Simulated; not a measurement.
Run report: ZnS, molecular dynamics (part 1 of 3)

System: ZnS (F-43m, 16 atoms in the cell).
Method: DFT, PBE, plane waves, PAW, no spin polarisation.

The structure was built on a prototype by a generator. The geometry comes from this level: r2SCAN. It belongs to a series of runs on one base structure; here: NVT, Nosé–Hoover thermostat at 100 K.

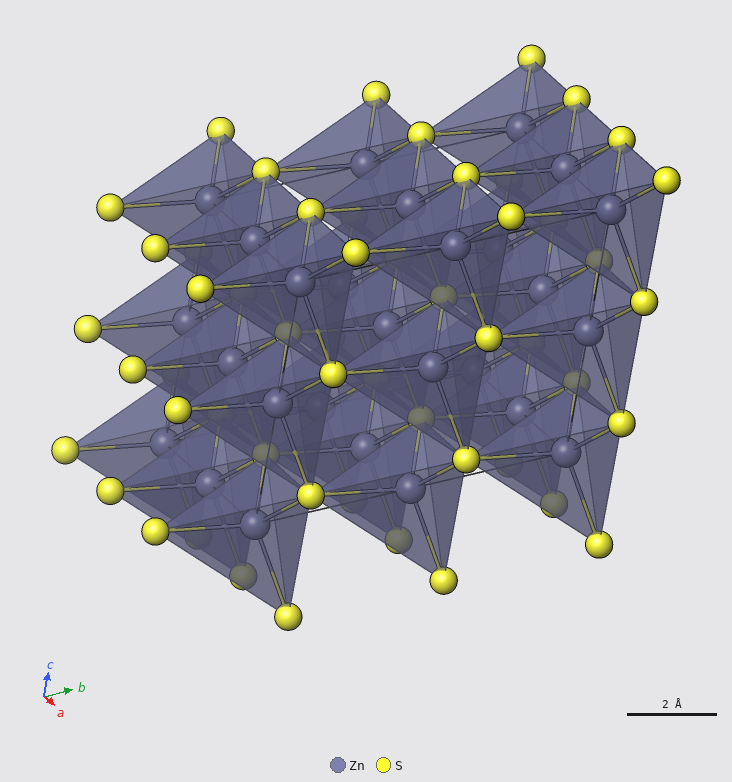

Fig. 1: The input geometry (polyhedral view of the cell of the calculation, seen slightly off an axis; polyhedra are completed across the faces of the cell). An atom can appear more than once, as a periodic image.

### Input
```yaml
crystal:
  lattice:
    - [0.0, 5.3881716686, 5.3881716686]
    - [5.3881716686, 0.0, 5.3881716686]
    - [5.3881716686, 5.3881716686, 0.0]
  atoms:
    - { symbol: Zn, position: [0.0, 0.0, 0.0] }
    - { symbol: S, position: [0.125, 0.125, 0.125] }
    - { symbol: Zn, position: [0.0, 0.0, 0.5] }
    - { symbol: S, position: [0.125, 0.125, 0.625] }
    - { symbol: Zn, position: [0.0, 0.5, 0.0] }
    - { symbol: S, position: [0.125, 0.625, 0.125] }
    - { symbol: Zn, position: [0.0, 0.5, 0.5] }
    - { symbol: S, position: [0.125, 0.625, 0.625] }
    - { symbol: Zn, position: [0.5, 0.0, 0.0] }
    - { symbol: S, position: [0.625, 0.125, 0.125] }
    - { symbol: Zn, position: [0.5, 0.0, 0.5] }
    - { symbol: S, position: [0.625, 0.125, 0.625] }
    - { symbol: Zn, position: [0.5, 0.5, 0.0] }
    - { symbol: S, position: [0.625, 0.625, 0.125] }
    - { symbol: Zn, position: [0.5, 0.5, 0.5] }
    - { symbol: S, position: [0.625, 0.625, 0.625] }
kpoints:
  mp_grid: { grid: [2, 2, 2] }
hamiltonian:
  xc: pbe
scf:
  occupations: { method: fermi_dirac, width: 0.02 }
md:
  ensemble: nvt_nose_hoover
  temperature: 100
  timestep: 3.0
  n_steps: 40
  initial_velocities: maxwell_boltzmann
  seed: 9872
```

Launched with:
```bash
dft run input.yaml --threads 4 --pin off --max-ram 3686MiB --backend cpu --events-out ev --progress --plain --runs-dir out
```

### Output
```
Warning: md: disabling space-group detection — thermal motion breaks the input geometry's symmetry, so no spatial operation reduces the k-mesh or symmetrises the density; time reversal is kept, so that k and −k are solved as one point where they differ and the mesh holds both, and exact exchange and, on two spinor components, a DFT+U term hold to it where the run has them: on two components no moment then forms, and a state that bears one, which a typed moment (crystal.atoms[].spin; refused beside efield: under a hybrid functional) reaches, can lie lower, under hf by electronvolts; crystal.symmetry.detect: false (a key that needs symmetry detection or time reversal refuses this as the deck is read) with time_reversal: false beside it drops time reversal too
Engine: dft, aarch64-unknown-linux-gnu
Pseudopotentials: kind: paw
Pseudopotential: Zn, paw, valence charge 12, recommended cutoff 420 eV (normal), Zn.paw
Pseudopotential: S, paw, valence charge 6, recommended cutoff 420 eV (normal), S.paw
Functional definition: PBE
  parameter kappa = 0.804
  parameter beta = 0.06672455060314922
  exchange = pbe_x(kappa = kappa, mu = beta*pi^2/3)
  correlation = pbe_c(beta = beta)
Crystal: 16 atoms, lattice volume = 312.863 Å³
Basis set: ecut = 420 eV, 6183 PW (Γ), exchange–correlation on 108×108×108 points (8 copies of the dense FFT grid, shifted against one another)
Bands: 88, of which v1, the nominal top of the filled ones, is band 72 counted from 1 (71 counted from 0)
Symmetry: 1 space group operations
k-points: 8
Non-local potential: Zn, projectors of the file, l = 0: 2, l = 1: 2, l = 2: 3, l = 3: 1
Non-local potential: S, projectors of the file, l = 0: 2, l = 1: 2, l = 2: 2
PAW form: soft (Blöchl's): semilocal exchange-correlation on the pseudo side does not see the compensation charge
PAW one-centre angular grid: Zn, 590 points (default); XC on 64 Gauss nodes
PAW one-centre angular grid: S, 110 points (default); XC on 64 Gauss nodes
Initial density: superposition of atomic densities (neutral atoms: chi_scale 0, normalization atom), corrected by the library's trained network
Initial wavefunctions: pseudopotential atomic-orbital guess
Functional: x = pbe(κ = 0.804, μ = 0.2195149727645171), c = pbe(β = 0.06672455060314922)
SCF iter   1: F=—  HF=-33781.426366 eV  |F-HF|=—  |Δ(HF+E_count)|=         —  Δρ=6.53e-4  dr2=1.66e-3  ethr=1.77e-3  ⟨swp⟩=6.4  Hψ=2848  notcnv=0  defer=5
preconditioner: auto → Resta (q_TF=auto, 2.397 Å⁻¹)  ε∞=6.5  [insulator: Δε(μ)=2.140 eV  Ē_g=10.733 eV  σ=0.020 eV  W_gap=1.00  n_scr=64 (ndim 8)  ℏωp=25.2 eV  f_vac=0.025  D(μ)=0.00/eV (n_scr^D=0)  ε∞_Penn≈6.5]
SCF iter   2: F=—  HF=-33781.427599 eV  |F-HF|=—  |Δ(HF+E_count)|=   1.23e-3  Δρ=3.42e-4  dr2=3.70e-4  ethr=1.15e-6  ⟨swp⟩=2.9  Hψ=1715  notcnv=0  defer=31
SCF iter   3: F=—  HF=-33781.428016 eV  |F-HF|=—  |Δ(HF+E_count)|=   4.17e-4  Δρ=1.91e-4  dr2=1.30e-4  ethr=2.57e-7  ⟨swp⟩=2.0  Hψ=1088  notcnv=0  defer=31
SCF iter   4: F=—  HF=-33781.428092 eV  |F-HF|=—  |Δ(HF+E_count)|=   7.58e-5  Δρ=8.93e-5  dr2=2.89e-5  ethr=9.00e-8  ⟨swp⟩=2.0  Hψ=1083  notcnv=0  defer=31
SCF iter   5: F=—  HF=-33781.428169 eV  |F-HF|=—  |Δ(HF+E_count)|=   7.66e-5  Δρ=3.20e-5  dr2=3.05e-6  ethr=2.01e-8  ⟨swp⟩=2.0  Hψ=1216  notcnv=0  defer=31
SCF iter   6: F=—  HF=-33781.428127 eV  |F-HF|=—  |Δ(HF+E_count)|=   4.21e-5  Δρ=8.07e-6  dr2=9.93e-8  ethr=2.12e-9  ⟨swp⟩=2.0  Hψ=1216  notcnv=0  defer=31
SCF iter   7: F=-33781.428127 eV  HF=-33781.428127 eV  |F-HF|=2.24e-9  |Δ(HF+E_count)|=   2.54e-7  Δρ=1.13e-6  dr2=3.56e-9  ethr=1.11e-11  ⟨swp⟩=4.2  Hψ=2537  notcnv=0
SCF 1 converged in 7 iterations: F = -33781.428127 eV  dr2 = 3.56e-9
  greatest PAW one-centre occupation: 0.983 electrons in one spin orbital (limit 2), on the Zn atom at site 2 (counted from 0), in its partial waves of l = 2
md step     0: t =     0.00 fs  T =   100.0 K  F+E_penalty+E_count = -33781.42812693 eV  E_kin = 0.193890 eV  conserved = -33781.23423693 eV  (7 SCF iters)
Initial density: handed on by an earlier stage of this run
Initial wavefunctions: those handed on with the density
iter 1 solved again at ethr=6.25e-7 eV; its pass at ethr=3.10e-3 eV (dr2=9.00e-4 eV) is discarded
SCF iter   1: F=—  HF=-33781.424071 eV  |F-HF|=—  |Δ(HF+E_count)|=         —  Δρ=6.53e-4  dr2=9.42e-4  ethr=6.25e-7  ⟨swp⟩=6.4  Hψ=3649  notcnv=0  defer=6
preconditioner: auto → Resta (q_TF=auto, 2.397 Å⁻¹)  ε∞=6.5  [insulator: Δε(μ)=2.135 eV  Ē_g=10.727 eV  σ=0.020 eV  W_gap=1.00  n_scr=64 (ndim 8)  ℏωp=25.2 eV  f_vac=0.028  D(μ)=0.00/eV (n_scr^D=0)  ε∞_Penn≈6.5]
SCF iter   2: F=—  HF=-33781.423899 eV  |F-HF|=—  |Δ(HF+E_count)|=   1.72e-4  Δρ=3.57e-4  dr2=2.91e-4  ethr=6.25e-7  ⟨swp⟩=1.6  Hψ=725  notcnv=0  defer=3
SCF iter   3: F=—  HF=-33781.423869 eV  |F-HF|=—  |Δ(HF+E_count)|=   2.97e-5  Δρ=1.05e-4  dr2=2.30e-5  ethr=2.02e-7  ⟨swp⟩=2.0  Hψ=1205  notcnv=0  defer=2
SCF iter   4: F=—  HF=-33781.423931 eV  |F-HF|=—  |Δ(HF+E_count)|=   6.14e-5  Δρ=4.32e-5  dr2=5.13e-6  ethr=1.60e-8  ⟨swp⟩=2.0  Hψ=1208  notcnv=0  defer=2
SCF iter   5: F=—  HF=-33781.423892 eV  |F-HF|=—  |Δ(HF+E_count)|=   3.85e-5  Δρ=1.21e-5  dr2=6.31e-7  ethr=3.56e-9  ⟨swp⟩=2.0  Hψ=1064  notcnv=0  defer=2
SCF iter   6: F=—  HF=-33781.423892 eV  |F-HF|=—  |Δ(HF+E_count)|=   1.23e-7  Δρ=2.49e-6  dr2=4.42e-8  ethr=4.38e-10  ⟨swp⟩=2.0  Hψ=1232  notcnv=0  defer=2
SCF iter   7: F=-33781.423892 eV  HF=-33781.423892 eV  |F-HF|=1.01e-8  |Δ(HF+E_count)|=   2.04e-8  Δρ=1.81e-6  dr2=8.01e-9  ethr=1.11e-11  ⟨swp⟩=4.1  Hψ=2527  notcnv=0
SCF 2 converged in 7 iterations: F = -33781.423892 eV  dr2 = 8.01e-9
  greatest PAW one-centre occupation: 0.983 electrons in one spin orbital (limit 2), on the Zn atom at site 4 (counted from 0), in its partial waves of l = 2
md step     1: t =     3.00 fs  T =    97.8 K  F+E_penalty+E_count = -33781.42389213 eV  E_kin = 0.189683 eV  conserved = -33781.23421047 eV  (7 SCF iters)
[... from here on the SCF iterations and repeated set-up lines of each step are left out, up to the last step ...]
SCF 3 converged in 7 iterations: F = -33781.411622 eV  dr2 = 1.20e-8
md step     2: t =     6.00 fs  T =    91.5 K  F+E_penalty+E_count = -33781.41162235 eV  E_kin = 0.177502 eV  conserved = -33781.23413056 eV  (7 SCF iters)
SCF 4 converged in 7 iterations: F = -33781.392598 eV  dr2 = 8.86e-9
md step     3: t =     9.00 fs  T =    81.8 K  F+E_penalty+E_count = -33781.39259812 eV  E_kin = 0.158639 eV  conserved = -33781.23400476 eV  (7 SCF iters)
SCF 5 converged in 8 iterations: F = -33781.368826 eV  dr2 = 1.58e-9
md step     4: t =    12.00 fs  T =    69.7 K  F+E_penalty+E_count = -33781.36882553 eV  E_kin = 0.135105 eV  conserved = -33781.23384589 eV  (8 SCF iters)
SCF 6 converged in 4 iterations: F = -33781.342827 eV  dr2 = 1.93e-9
md step     5: t =    15.00 fs  T =    56.4 K  F+E_penalty+E_count = -33781.34282710 eV  E_kin = 0.109413 eV  conserved = -33781.23367122 eV  (4 SCF iters)
SCF 7 converged in 3 iterations: F = -33781.317366 eV  dr2 = 6.81e-9
md step     6: t =    18.00 fs  T =    43.5 K  F+E_penalty+E_count = -33781.31736581 eV  E_kin = 0.084302 eV  conserved = -33781.23350097 eV  (3 SCF iters)
SCF 8 converged in 2 iterations: F = -33781.295130 eV  dr2 = 1.33e-8
md step     7: t =    21.00 fs  T =    32.2 K  F+E_penalty+E_count = -33781.29513010 eV  E_kin = 0.062423 eV  conserved = -33781.23335545 eV  (2 SCF iters)
SCF 9 converged in 2 iterations: F = -33781.278419 eV  dr2 = 1.41e-8
md step     8: t =    24.00 fs  T =    23.7 K  F+E_penalty+E_count = -33781.27841856 eV  E_kin = 0.046037 eV  conserved = -33781.23325223 eV  (2 SCF iters)
SCF 10 converged in 2 iterations: F = -33781.268868 eV  dr2 = 1.23e-8
md step     9: t =    27.00 fs  T =    19.0 K  F+E_penalty+E_count = -33781.26886848 eV  E_kin = 0.036763 eV  conserved = -33781.23320336 eV  (2 SCF iters)
SCF 11 converged in 6 iterations: F = -33781.267269 eV  dr2 = 1.05e-8
md step    10: t =    30.00 fs  T =    18.3 K  F+E_penalty+E_count = -33781.26726924 eV  E_kin = 0.035408 eV  conserved = -33781.23321343 eV  (6 SCF iters)
SCF 12 converged in 3 iterations: F = -33781.273489 eV  dr2 = 7.01e-9
md step    11: t =    33.00 fs  T =    21.6 K  F+E_penalty+E_count = -33781.27348852 eV  E_kin = 0.041894 eV  conserved = -33781.23327890 eV  (3 SCF iters)
SCF 13 converged in 3 iterations: F = -33781.286520 eV  dr2 = 6.51e-9
md step    12: t =    36.00 fs  T =    28.5 K  F+E_penalty+E_count = -33781.28651959 eV  E_kin = 0.055306 eV  conserved = -33781.23338925 eV  (3 SCF iters)
SCF 14 converged in 3 iterations: F = -33781.304635 eV  dr2 = 1.40e-8
md step    13: t =    39.00 fs  T =    38.2 K  F+E_penalty+E_count = -33781.30463490 eV  E_kin = 0.074022 eV  conserved = -33781.23352905 eV  (3 SCF iters)
SCF 15 converged in 3 iterations: F = -33781.325615 eV  dr2 = 5.32e-9
md step    14: t =    42.00 fs  T =    49.5 K  F+E_penalty+E_count = -33781.32561548 eV  E_kin = 0.095925 eV  conserved = -33781.23368061 eV  (3 SCF iters)
SCF 16 converged in 3 iterations: F = -33781.347017 eV  dr2 = 1.39e-8
md step    15: t =    45.00 fs  T =    61.2 K  F+E_penalty+E_count = -33781.34701657 eV  E_kin = 0.118643 eV  conserved = -33781.23382671 eV  (3 SCF iters)
SCF 17 converged in 2 iterations: F = -33781.366432 eV  dr2 = 1.23e-8
md step    16: t =    48.00 fs  T =    72.1 K  F+E_penalty+E_count = -33781.36643200 eV  E_kin = 0.139793 eV  conserved = -33781.23395270 eV  (2 SCF iters)
SCF 18 converged in 3 iterations: F = -33781.381728 eV  dr2 = 9.52e-9
md step    17: t =    51.00 fs  T =    81.1 K  F+E_penalty+E_count = -33781.38172820 eV  E_kin = 0.157216 eV  conserved = -33781.23404752 eV  (3 SCF iters)
SCF 19 converged in 3 iterations: F = -33781.391231 eV  dr2 = 5.24e-9
md step    18: t =    54.00 fs  T =    87.2 K  F+E_penalty+E_count = -33781.39123069 eV  E_kin = 0.169166 eV  conserved = -33781.23410414 eV  (3 SCF iters)
SCF 20 converged in 3 iterations: F = -33781.393856 eV  dr2 = 9.57e-9
md step    19: t =    57.00 fs  T =    90.0 K  F+E_penalty+E_count = -33781.39385621 eV  E_kin = 0.174457 eV  conserved = -33781.23411862 eV  (3 SCF iters)
SCF 21 converged in 7 iterations: F = -33781.389190 eV  dr2 = 1.06e-8
md step    20: t =    60.00 fs  T =    89.0 K  F+E_penalty+E_count = -33781.38919035 eV  E_kin = 0.172556 eV  conserved = -33781.23409008 eV  (7 SCF iters)
SCF 22 converged in 3 iterations: F = -33781.377514 eV  dr2 = 1.30e-8
md step    21: t =    63.00 fs  T =    84.4 K  F+E_penalty+E_count = -33781.37751355 eV  E_kin = 0.163627 eV  conserved = -33781.23402036 eV  (3 SCF iters)
SCF 23 converged in 4 iterations: F = -33781.359778 eV  dr2 = 3.78e-9
md step    22: t =    66.00 fs  T =    76.6 K  F+E_penalty+E_count = -33781.35977785 eV  E_kin = 0.148516 eV  conserved = -33781.23391426 eV  (4 SCF iters)
SCF 24 converged in 3 iterations: F = -33781.337536 eV  dr2 = 1.07e-8
md step    23: t =    69.00 fs  T =    66.4 K  F+E_penalty+E_count = -33781.33753554 eV  E_kin = 0.128689 eV  conserved = -33781.23377983 eV  (3 SCF iters)
SCF 25 converged in 3 iterations: F = -33781.312819 eV  dr2 = 7.88e-9
md step    24: t =    72.00 fs  T =    54.7 K  F+E_penalty+E_count = -33781.31281851 eV  E_kin = 0.106108 eV  conserved = -33781.23362772 eV  (3 SCF iters)
SCF 26 converged in 3 iterations: F = -33781.287968 eV  dr2 = 8.38e-9
md step    25: t =    75.00 fs  T =    42.8 K  F+E_penalty+E_count = -33781.28796799 eV  E_kin = 0.083069 eV  conserved = -33781.23347134 eV  (3 SCF iters)
SCF 27 converged in 3 iterations: F = -33781.265419 eV  dr2 = 6.28e-9
md step    26: t =    78.00 fs  T =    32.0 K  F+E_penalty+E_count = -33781.26541915 eV  E_kin = 0.061990 eV  conserved = -33781.23332657 eV  (3 SCF iters)
SCF 28 converged in 3 iterations: F = -33781.247452 eV  dr2 = 8.10e-9
md step    27: t =    81.00 fs  T =    23.3 K  F+E_penalty+E_count = -33781.24745161 eV  E_kin = 0.045164 eV  conserved = -33781.23321009 eV  (3 SCF iters)
SCF 29 converged in 3 iterations: F = -33781.235928 eV  dr2 = 1.50e-8
md step    28: t =    84.00 fs  T =    17.8 K  F+E_penalty+E_count = -33781.23592769 eV  E_kin = 0.034514 eV  conserved = -33781.23313686 eV  (3 SCF iters)
SCF 30 converged in 2 iterations: F = -33781.232051 eV  dr2 = 6.93e-9
md step    29: t =    87.00 fs  T =    16.2 K  F+E_penalty+E_count = -33781.23205108 eV  E_kin = 0.031349 eV  conserved = -33781.23311770 eV  (2 SCF iters)
SCF 31 converged in 7 iterations: F = -33781.236185 eV  dr2 = 7.90e-9
md step    30: t =    90.00 fs  T =    18.7 K  F+E_penalty+E_count = -33781.23618452 eV  E_kin = 0.036183 eV  conserved = -33781.23315698 eV  (7 SCF iters)
SCF 32 converged in 3 iterations: F = -33781.247764 eV  dr2 = 1.16e-8
md step    31: t =    93.00 fs  T =    25.1 K  F+E_penalty+E_count = -33781.24776391 eV  E_kin = 0.048624 eV  conserved = -33781.23325114 eV  (3 SCF iters)
SCF 33 converged in 4 iterations: F = -33781.265333 eV  dr2 = 2.94e-9
md step    32: t =    96.00 fs  T =    34.8 K  F+E_penalty+E_count = -33781.26533314 eV  E_kin = 0.067387 eV  conserved = -33781.23338861 eV  (4 SCF iters)
SCF 34 converged in 3 iterations: F = -33781.286705 eV  dr2 = 1.46e-8
md step    33: t =    99.00 fs  T =    46.6 K  F+E_penalty+E_count = -33781.28670454 eV  E_kin = 0.090410 eV  conserved = -33781.23355142 eV  (3 SCF iters)
SCF 35 converged in 3 iterations: F = -33781.309225 eV  dr2 = 7.41e-9
md step    34: t =   102.00 fs  T =    59.4 K  F+E_penalty+E_count = -33781.30922499 eV  E_kin = 0.115100 eV  conserved = -33781.23371811 eV  (3 SCF iters)
SCF 36 converged in 3 iterations: F = -33781.330106 eV  dr2 = 1.08e-8
md step    35: t =   105.00 fs  T =    71.5 K  F+E_penalty+E_count = -33781.33010648 eV  E_kin = 0.138640 eV  conserved = -33781.23386724 eV  (3 SCF iters)
SCF 37 converged in 2 iterations: F = -33781.346771 eV  dr2 = 1.51e-8
md step    36: t =   108.00 fs  T =    81.7 K  F+E_penalty+E_count = -33781.34677064 eV  E_kin = 0.158345 eV  conserved = -33781.23398050 eV  (2 SCF iters)
SCF 38 converged in 4 iterations: F = -33781.357156 eV  dr2 = 2.34e-9
md step    37: t =   111.00 fs  T =    88.7 K  F+E_penalty+E_count = -33781.35715639 eV  E_kin = 0.171992 eV  conserved = -33781.23404494 eV  (4 SCF iters)
SCF 39 converged in 2 iterations: F = -33781.359952 eV  dr2 = 1.29e-8
md step    38: t =   114.00 fs  T =    91.8 K  F+E_penalty+E_count = -33781.35995175 eV  E_kin = 0.178087 eV  conserved = -33781.23405407 eV  (2 SCF iters)
SCF 40 converged in 3 iterations: F = -33781.354726 eV  dr2 = 1.51e-8
md step    39: t =   117.00 fs  T =    90.8 K  F+E_penalty+E_count = -33781.35472631 eV  E_kin = 0.176032 eV  conserved = -33781.23400755 eV  (3 SCF iters)
iter 1 solved again at ethr=5.89e-7 eV; its pass at ethr=3.10e-3 eV (dr2=8.48e-4 eV) is discarded
SCF iter   1: F=—  HF=-33781.342242 eV  |F-HF|=—  |Δ(HF+E_count)|=         —  Δρ=6.32e-4  dr2=9.77e-4  ethr=5.89e-7  ⟨swp⟩=4.4  Hψ=3663  notcnv=0  defer=5
preconditioner: auto → Resta (q_TF=auto, 2.397 Å⁻¹)  ε∞=6.5  [insulator: Δε(μ)=2.119 eV  Ē_g=10.710 eV  σ=0.020 eV  W_gap=1.00  n_scr=64 (ndim 8)  ℏωp=25.2 eV  f_vac=0.026  D(μ)=0.00/eV (n_scr^D=0)  ε∞_Penn≈6.5]
SCF iter   2: F=—  HF=-33781.342044 eV  |F-HF|=—  |Δ(HF+E_count)|=   1.97e-4  Δρ=3.41e-4  dr2=2.89e-4  ethr=5.89e-7  ⟨swp⟩=3.4  Hψ=1099  notcnv=0  defer=2
SCF iter   3: F=—  HF=-33781.342003 eV  |F-HF|=—  |Δ(HF+E_count)|=   4.11e-5  Δρ=6.76e-5  dr2=1.07e-5  ethr=2.01e-7  ⟨swp⟩=2.2  Hψ=1314  notcnv=0  defer=2
SCF iter   4: F=—  HF=-33781.341960 eV  |F-HF|=—  |Δ(HF+E_count)|=   4.35e-5  Δρ=5.79e-5  dr2=6.49e-6  ethr=7.45e-9  ⟨swp⟩=2.0  Hψ=1222  notcnv=0  defer=2
SCF iter   5: F=—  HF=-33781.341957 eV  |F-HF|=—  |Δ(HF+E_count)|=   2.61e-6  Δρ=2.39e-5  dr2=1.24e-6  ethr=4.51e-9  ⟨swp⟩=2.0  Hψ=1023  notcnv=0  defer=2
SCF iter   6: F=—  HF=-33781.341957 eV  |F-HF|=—  |Δ(HF+E_count)|=   3.46e-7  Δρ=5.30e-6  dr2=7.23e-8  ethr=8.61e-10  ⟨swp⟩=2.0  Hψ=1200  notcnv=0  defer=2
SCF iter   7: F=-33781.341957 eV  HF=-33781.341957 eV  |F-HF|=4.69e-9  |Δ(HF+E_count)|=  1.53e-10  Δρ=1.34e-6  dr2=4.25e-9  ethr=1.11e-11  ⟨swp⟩=4.2  Hψ=2531  notcnv=0
SCF 41 converged in 7 iterations: F = -33781.341957 eV  dr2 = 4.25e-9
md step    40: t =   120.00 fs  T =    85.7 K  F+E_penalty+E_count = -33781.34195689 eV  E_kin = 0.166176 eV  conserved = -33781.23391112 eV  (7 SCF iters)
```

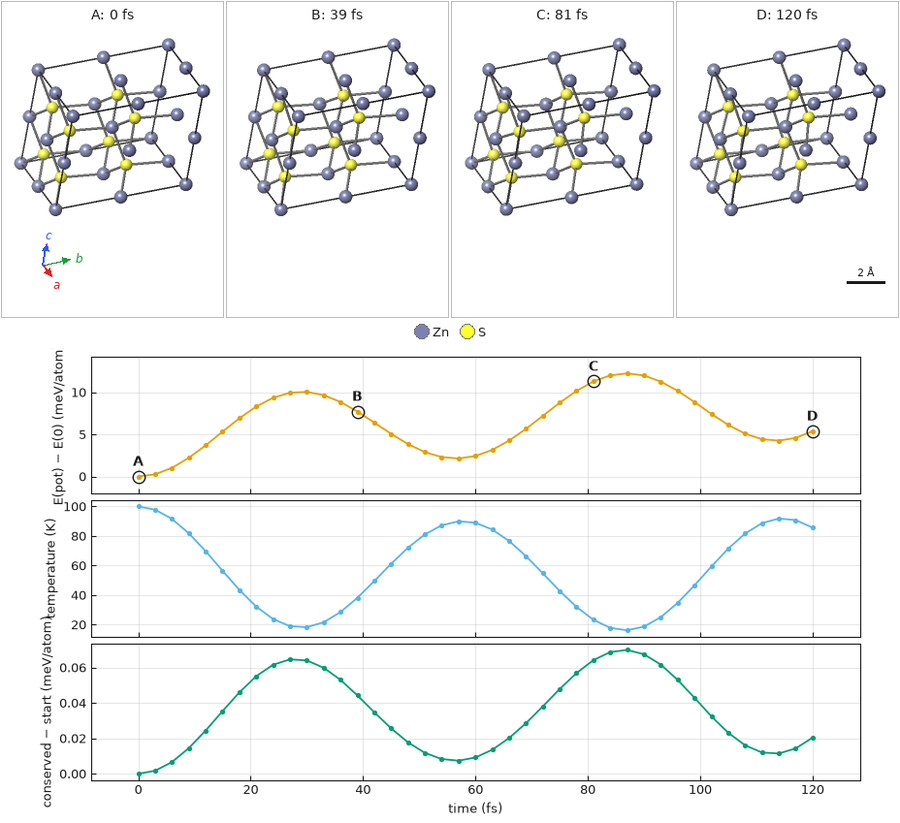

Fig. 2: Frames of the molecular dynamics (ball-and-stick, reduced simulation cell, seen slightly off an axis) above the curves, on which the letters mark them. The trajectory kept here has 41 frames over 120 fs. The temperature starts at 100 K, ranges from 16 to 100 K and averages 57 K over the second half. The potential energy ends 5.4 meV/atom above its first value. The conserved quantity stays within 0.07 meV/atom. With the common drift removed, the root-mean-square displacement is 0.08 Å, and Zn7 has moved furthest (0.13 Å).

```
SCF converged after 7 iterations
Free energy (F): -33781.341957 eV
Harris-Foulkes:  -33781.341957 eV  (|F-HF|=4.69e-9)
Internal energy: -33781.341957 eV  (E = F + TS)
E sigma→0 (E₀):  -33781.341957 eV
Fermi energy:    6.999534 eV
--- Per-component energies (eV) ---
  E_band       = 54.977770
  E_kinetic    = 1910.685071
  E_local      = -16282.198081  (includes V_loc(G=0)·N_el)
  E_nonlocal   = 5141.762705
  E_hartree    = 6810.780358
  E_xc         = -1876.662280
  E_vxc        = -1118.374483  (∫ρ·V_xc dr)
  E_paw        = -19428.207761  (= ΣΔE_a)
  E_vpaw       = -3218.455599  (= ΣTr[D̂ρ^β])
  E_aug_tail   = -0.002914  (compensation charges beyond the density's cutoff)
  E_ewald      = -10057.499055
  E_smearing   = -0.000000  (= −TS)
  E_closure    = 0.000000  (closes the sum)
  Σ components = -33781.341957   (vs F -33781.341957, Δ=0.00e0)
```

Time and hardware: the PBE dynamics run behind this (16 atoms in its input) took 1.8 min of wall time on 4 threads of Arm Neoverse V1, with a peak memory of 1.1 GiB. The host was shared with other jobs. The program was a development build.
